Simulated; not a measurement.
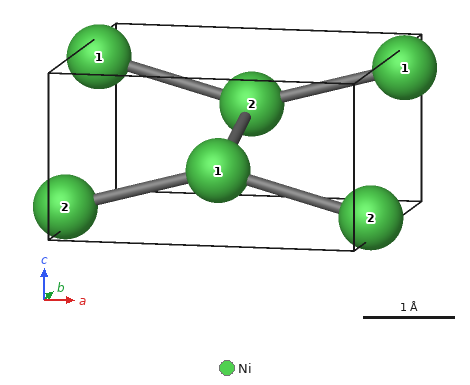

Fig. 1: The input geometry (ball-and-stick view of the cell 2 times as large as that of the calculation, set on its symmetry axes, seen slightly off an axis; atoms are numbered from 1 in the order of the input).

Run report: Ni, geometry relaxation

System: Ni (I4₁/amd, 2 atoms in the cell).
Method: DFT, PBE, all-electron LAPW, scalar-relativistic.

The run did not end well. It belongs to a series of runs on one base structure; here: beta_tin relaxed under pressure, LAPW. Figures and captions count atoms from 1; the log counts them from 0 in places.

### Log
```
The last accepted step is kept in [file] (removed where the run ends without a failure and the disk answers)
LAPW: plane waves up to 14.031 Å⁻¹, error target 5.0e-4 eV per atom; small_component_spin mean_spin; Ni in spheres of 0.868 Å, 26 of its electrons in bands, Dirac shells [] (how accurate: hamiltonian.pseudopotentials.lapw.basis_error, Limitations)
Engine: dft, aarch64-unknown-linux-gnu
Pseudopotentials: kind: all_electron
Pseudopotential: Ni, LAPW, valence charge 26, lapw/all_electron/scalar/gaussian/Ni, Koelling and Harmon's equation, gaussian nucleus
Functional definition: PBE
  parameter kappa = 0.804
  parameter beta = 0.06672455060314922
  exchange = pbe_x(kappa = kappa, mu = beta*pi^2/3)
  correlation = pbe_c(beta = beta)
Crystal: 2 atoms, lattice volume = 11.147 Å³
Basis set: ecut = 750.0202056195676 eV, 517 PW (Γ), FFT grids on a1+a2, a2, a3, exchange–correlation at level 2
Bands: 33, of which v1, the nominal top of the filled ones, is band 26 counted from 1 (25 counted from 0)
Symmetry: 16 space group operations
Space group: I41/amd (ITA 141), of the structure as read, at distance tolerance 2.2e-5 Å
Magnetic group: BNS 141.551 (UNI 1211), of the structure as read, at distance tolerance 2.2e-5 Å
k-points: 936 of 12167
Non-local potential: Ni, projectors of the file, none
Initial density: superposition of atomic densities (chi_scale 0.1, normalization cell)
Starting moments: Σ|m| = 2 μB on 2 of 2 sites
Initial wavefunctions: plane waves of lowest kinetic energy (no species holds an atomic orbital)
Functional: x = pbe(κ = 0.804, μ = 0.2195149727645171), c = pbe(β = 0.06672455060314922)
iter 1 solved again at ethr=6.11e-5 eV; its pass at ethr=1.00e-1 eV (dr2=3.18e-2 eV) is discarded
SCF iter   1: F=—  HF=-82749.875781 eV  |F-HF|=—  |Δ(HF+E_count)|=         —  Δρ=6.16e-2 (↑5.34e-2 ↓6.16e-2)  dr2=3.16e-2  dr2_m=3.25e-1  M=0.920 μB ∫|m|=0.956 μB  β_m=0.30  ethr=6.11e-5  ⟨swp⟩=3.0  Hψ=412463  notcnv=0
Mixer restart at iter 1: flushing history
preconditioner: auto → none  [metal: Δε(μ)=0.001 eV  Ē_g=22.319 eV  σ=0.080 eV  W_gap=0.00  n_scr=4 (ndim 8)  ℏωp=49.7 eV  f_vac=0.000  D(μ)=1.47/eV (n_scr^D=16)  sad-step TF]
SCF iter   2: F=—  HF=-82750.510366 eV  |F-HF|=—  |Δ(HF+E_count)|=         —  Δρ=9.05e-2 (↑8.67e-2 ↓9.05e-2)  dr2=1.27e-2  dr2_m=7.95e-1  M=0.148 μB ∫|m|=0.148 μB  β_m=1.00  ethr=6.08e-5  ⟨swp⟩=2.0  Hψ=173064  notcnv=0  defer=3
Mixer restart at iter 2: flushing history
iter 3 solved again at ethr=3.28e-7 eV; its pass at ethr=9.62e-5 eV (dr2=1.71e-4 eV) is discarded
SCF iter   3: F=—  HF=-82750.345230 eV  |F-HF|=—  |Δ(HF+E_count)|=   1.65e-1  Δρ=7.32e-3 (↑6.22e-3 ↓7.32e-3)  dr2=1.71e-4  dr2_m=4.63e-3  M=0.034 μB ∫|m|=0.039 μB  β_m=0.30  ethr=3.28e-7  ⟨swp⟩=2.1  Hψ=303291  notcnv=0
SCF iter   4: F=—  HF=-82750.345488 eV  |F-HF|=—  |Δ(HF+E_count)|=         —  Δρ=5.42e-3 (↑5.05e-3 ↓5.42e-3)  dr2=2.73e-5  dr2_m=2.79e-3  M=0.026 μB ∫|m|=0.031 μB  β_m=0.65  ethr=3.28e-7  ⟨swp⟩=2.4  Hψ=174614  notcnv=0
the basis was enlarged: its passes take 976.0 KiB over the memory plan, 2 of 2 planned eigensolver slots
SCF iter   5: F=—  HF=-82750.346764 eV  |F-HF|=—  |Δ(HF+E_count)|=   1.28e-3  Δρ=1.48e-3 (↑9.43e-4 ↓1.48e-3)  dr2=2.80e-4  dr2_m=1.06e-5  M=0.002 μB ∫|m|=0.003 μB  β_m=0.52  ethr=5.25e-8  ⟨swp⟩=3.0  Hψ=193013  notcnv=0
SCF iter   6: F=—  HF=-82750.345817 eV  |F-HF|=—  |Δ(HF+E_count)|=   9.47e-4  Δρ=1.09e-4 (↑1.09e-4 ↓1.09e-4)  dr2=3.48e-7  dr2_m=1.07e-6  M=-0.000 μB ∫|m|=0.001 μB  β_m=0.70  ethr=5.25e-8  ⟨swp⟩=3.0  Hψ=192736  notcnv=0
SCF iter   7: F=—  HF=-82750.345819 eV  |F-HF|=—  |Δ(HF+E_count)|=   2.20e-6  Δρ=4.48e-5 (↑4.48e-5 ↓4.18e-5)  dr2=2.94e-8  dr2_m=1.78e-7  M=-0.000 μB ∫|m|=0.000 μB  β_m=0.85  ethr=6.69e-10  ⟨swp⟩=3.0  Hψ=184066  notcnv=0
SCF iter   8: F=—  HF=-82750.345820 eV  |F-HF|=—  |Δ(HF+E_count)|=   5.04e-7  Δρ=6.28e-6 (↑6.28e-6 ↓3.37e-6)  dr2=5.52e-10  dr2_m=2.30e-9  M=0.000 μB ∫|m|=0.000 μB  β_m=0.93  ethr=5.65e-11  ⟨swp⟩=3.0  Hψ=192086  notcnv=0
SCF iter   9: F=—  HF=-82750.345820 eV  |F-HF|=—  |Δ(HF+E_count)|=   5.31e-9  Δρ=5.49e-7 (↑5.49e-7 ↓5.47e-7)  dr2=1.26e-12  dr2_m=2.99e-11  M=0.000 μB ∫|m|=0.000 μB  β_m=0.94  ethr=1.95e-11 (applied; sched 1.06e-12)  ⟨swp⟩=2.0  Hψ=173123  notcnv=0
SCF iter  10: F=-82750.345820 eV  HF=-82750.345820 eV  |F-HF|=5.82e-11  |Δ(HF+E_count)|=  3.78e-10  Δρ=4.89e-8 (↑3.49e-8 ↓4.89e-8)  dr2=2.63e-13  dr2_m=7.45e-14  M=-0.000 μB ∫|m|=0.000 μB  ethr=1.95e-11 (applied; sched 1.00e-12)  ⟨swp⟩=2.0  Hψ=173118  notcnv=0
the search or the solves at the SCF's close seem to have found levels that the self-consistency loop had missed (the run counts 1). By its estimate they hold under 1e-12 electrons; where the run keeps them, the occupations were computed again with them
WARN: the starting moments were not kept: the SCF closed with an absolute magnetisation of 2.5e-7 μB, where they sum to 2 μB in size (2 sites). That is at most 0.1 of that sum. Measured as dr2_m measures the in/out step, that magnetisation stands 1.2e-14 eV from none, at or under the dr2_threshold of 1.0e-7 eV: it is no larger than a step whose dr2_m would equal this threshold. The system may hold no moment; this SCF shows only that its start led to no more than that. To try another start: raise the starting moments (crystal.atoms[].spin, magnetization.per_species, magnetization.initial_magnetization, or on a non-collinear deck that types none of these the spinor_matrix: blocks that start its atoms; where the total moment is fixed, keep their sum and leave initial_magnetization as it is; typed ones take the place of any that the run laid by itself, positive ones on a crystal's lanthanoids without a Hubbard term where scf.initial_density.shell_occupations: [] is typed) or, if the notice of its spin-set hold's release reads "site moments contracting" or "site moments show no strong build", lengthen the hold (scf.mixing.spin_hold: { on: { confirm: 4 } }). Each may lead to a state that holds a moment. A second SCF, from the converged charge density, with the starting moments and any scf.initial_density.shell_occupations laid on it anew, would have followed, and was not run: the deck does not ask for one (magnetization.retry_lost_moments is false, the default). To let it run, set magnetization.retry_lost_moments: true and run the deck again, where that key's refused combinations let it; where memory then withholds it, that run's warning says so.
SCF 1 converged in 10 iterations: F = -82750.345820 eV  dr2 = 2.63e-13
relax step   1: F+E_penalty+E_count = -82750.34581995 eV  Δ(F+E_penalty+E_count) = +0.000e0 eV  max|allowed force component| = 5.551e-17 eV/Å  Δτ_max = 0.0000 Å  P = +743.098 GPa  Ω = 11.147 Å³  (10 SCF iters, accepted)
Crystal: 2 atoms, lattice volume = 11.163 Å³
Basis set: ecut = 749.3163533076089 eV, 517 PW (Γ), FFT grids on a1+a2, a2, a3, exchange–correlation at level 2
Initial density: handed on by an earlier stage of this run
Starting moments: Σ|m| = 2 μB on 2 of 2 sites; this step starts from the density that it was given
Initial wavefunctions: those handed on with the density
iter 1 solved again at ethr=5.63e-9 eV; its pass at ethr=1.00e-1 eV (dr2=2.93e-6 eV) is discarded
SCF iter   1: F=—  HF=-82750.418540 eV  |F-HF|=—  |Δ(HF+E_count)|=         —  Δρ=3.76e-5 (↑3.76e-5 ↓3.76e-5)  dr2=2.58e-7  dr2_m=7.51e-14  M=-0.000 μB ∫|m|=0.000 μB  β_m=0.65  ethr=5.63e-9  ⟨swp⟩=5.0  Hψ=356162  notcnv=0
preconditioner: auto → none  [metal: Δε(μ)=0.003 eV  Ē_g=22.251 eV  σ=0.080 eV  W_gap=0.01  n_scr=0 (ndim 8)  ℏωp=49.7 eV  f_vac=0.000  D(μ)=1.40/eV (n_scr^D=16)]
SCF iter   2: F=—  HF=-82750.418539 eV  |F-HF|=—  |Δ(HF+E_count)|=   8.31e-7  Δρ=1.48e-5 (↑1.48e-5 ↓1.48e-5)  dr2=5.01e-8  dr2_m=1.85e-14  M=-0.000 μB ∫|m|=0.000 μB  β_m=0.37  ethr=4.96e-10  ⟨swp⟩=3.0  Hψ=191691  notcnv=0
SCF iter   3: F=—  HF=-82750.418539 eV  |F-HF|=—  |Δ(HF+E_count)|=   3.73e-8  Δρ=7.04e-6 (↑7.04e-6 ↓7.04e-6)  dr2=1.26e-8  dr2_m=1.67e-14  M=-0.000 μB ∫|m|=0.000 μB  β_m=0.64  ethr=9.64e-11  ⟨swp⟩=3.0  Hψ=192276  notcnv=0
SCF iter   4: F=-82750.418539 eV  HF=-82750.418540 eV  |F-HF|=1.98e-8  |Δ(HF+E_count)|=   1.45e-7  Δρ=5.57e-6 (↑5.57e-6 ↓5.57e-6)  dr2=6.69e-9  dr2_m=6.35e-16  M=-0.000 μB ∫|m|=0.000 μB  ethr=2.42e-11  ⟨swp⟩=3.0  Hψ=190382  notcnv=0
the starting moments were not kept: the SCF closed with an absolute magnetisation of 3.3e-8 μB, where they sum to 2 μB in size (2 sites). That is at most 0.1 of that sum. Measured as dr2_m measures the in/out step, that magnetisation stands 3.0e-16 eV from none, at or under the dr2_threshold of 1.0e-7 eV: it is no larger than a step whose dr2_m would equal this threshold.
SCF 2 converged in 4 iterations: F = -82750.418539 eV  dr2 = 6.69e-9
relax step   2: F+E_penalty+E_count = -82750.41853949 eV  Δ(F+E_penalty+E_count) = -7.272e-2 eV  max|allowed force component| = 2.776e-17 eV/Å  Δτ_max = 0.0000 Å  P = +739.342 GPa  Ω = 11.163 Å³  (4 SCF iters, accepted)
Crystal: 2 atoms, lattice volume = 11.160 Å³
Basis set: ecut = 749.426367743442 eV, 517 PW (Γ), FFT grids on a1+a2, a2, a3, exchange–correlation at level 2
iter 1 solved again at ethr=3.17e-10 eV; its pass at ethr=1.00e-1 eV (dr2=1.65e-7 eV) is discarded
SCF iter   1: F=—  HF=-82750.407196 eV  |F-HF|=—  |Δ(HF+E_count)|=         —  Δρ=1.03e-5 (↑1.03e-5 ↓1.03e-5)  dr2=1.90e-8  dr2_m=8.97e-16  M=-0.000 μB ∫|m|=0.000 μB  β_m=0.65  ethr=3.17e-10  ⟨swp⟩=4.9  Hψ=354269  notcnv=0
preconditioner: auto → none  [metal: Δε(μ)=0.001 eV  Ē_g=22.253 eV  σ=0.080 eV  W_gap=0.00  n_scr=0 (ndim 8)  ℏωp=49.7 eV  f_vac=0.000  D(μ)=1.40/eV (n_scr^D=16)]
iter 2 solved again at ethr=1.70e-12 eV; its pass at ethr=3.65e-11 eV (dr2=8.83e-10 eV) is discarded
SCF iter   2: F=—  HF=-82750.407196 eV  |F-HF|=—  |Δ(HF+E_count)|=   1.34e-8  Δρ=2.32e-6 (↑2.32e-6 ↓2.32e-6)  dr2=8.82e-10  dr2_m=2.41e-16  M=-0.000 μB ∫|m|=0.000 μB  β_m=0.40  ethr=1.41e-11 (applied; sched 1.70e-12)  ⟨swp⟩=2.0  Hψ=305737  notcnv=0
```

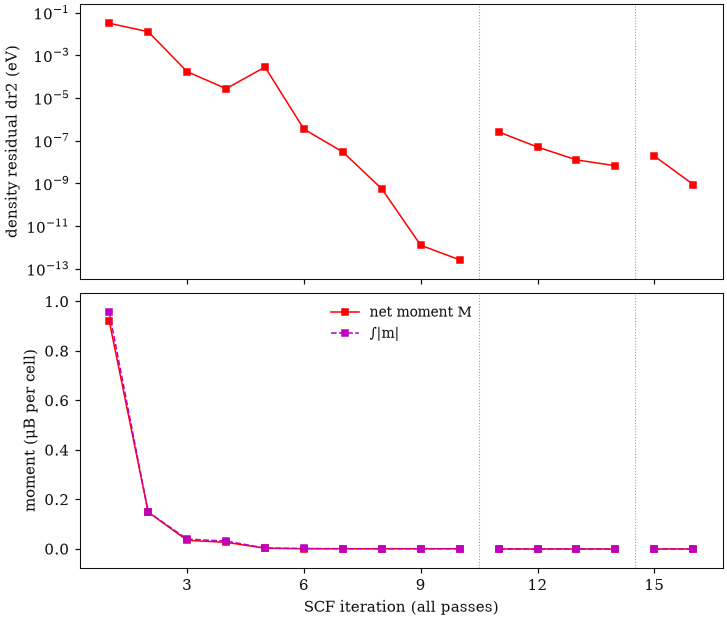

Fig. 2: Convergence of the self-consistent field: density residual dr2 and magnetic moment against the SCF iteration. Dotted lines part the SCF passes that the log prints in full. The net moment goes from 0.9 to 0.0 μB per cell, and ∫|m| falls to zero.

### Trajectory as extended XYZ (Å, eV, eV/Å), 2 frames, from step=1 to step=2
```
2
Lattice="-1.7269 1.7269 0.9345 1.7269 -1.7269 0.9345 1.7269 1.7269 -0.9345" Properties=species:S:1:pos:R:3:forces:R:3 step=1 energy=-82750.34582 pressure_GPa=743.10
Ni    0.0000   -0.8634   -0.2336    0.0000   0.0000   0.0000
Ni    0.0000    0.8634    0.2336    0.0000   0.0000   0.0000
2
Lattice="-1.7280 1.7280 0.9345 1.7280 -1.7280 0.9345 1.7280 1.7280 -0.9345" Properties=species:S:1:pos:R:3:forces:R:3 step=2 energy=-82750.41854 pressure_GPa=739.34
Ni    0.0000   -0.8640   -0.2336    0.0000   0.0000   0.0000
Ni    0.0000    0.8640    0.2336    0.0000   0.0000   0.0000
```

The run was set up as follows.

### Input
```yaml
crystal:
  lattice:
    - [-1.7268889332, 1.7268889332, 0.9344678092]
    - [1.7268889332, -1.7268889332, 0.9344678092]
    - [1.7268889332, 1.7268889332, -0.9344678092]
  atoms:
    - { symbol: Ni, position: [-0.375, -0.125, -0.25], spin: 1.0 }
    - { symbol: Ni, position: [0.375, 0.125, 0.25], spin: 1.0 }
magnetization:
  spin_polarized: true
kpoints:
  mp_grid: { grid: [23, 23, 23] }
scf:
  occupations: { method: fermi_dirac, width: 0.08 }
hamiltonian:
  xc: pbe
  pseudopotentials: { kind: all_electron, lapw: { basis_error: 0.0005 } }
output:
  forces: true
  stress: true
  eigenvalues: true
relax:
  f_tol: 0.005
  max_steps: 12
  cell: { p_target: 740.0, stress_tol: 0.37 }
```

Launched with:
```bash
dft run input.yaml --threads 2 --pin off --max-ram 7168MiB --backend cpu --events-out ev --progress --plain --runs-dir out
```

### Outcome

| quantity | value |
| --- | --- |
| outcome | stopped at the time limit |
| space group (tolerance 0.01 Å) | I4₁/amd (141) |
| final cell | a = 2.616 Å, b = 2.616 Å, c = 2.616 Å, α = 97.33°, β = 97.33°, γ = 138.15° |
| hardware | 2 threads of Arm Neoverse V1, 24 GiB of memory available, shared host |
| wall time | 13 min (CPU time 26 min) |
| peak memory | 4.4 GiB |

### Diagnosis

The run was cut off by its time limit, so the output is incomplete. The program warns: starting moments were lost or changed.
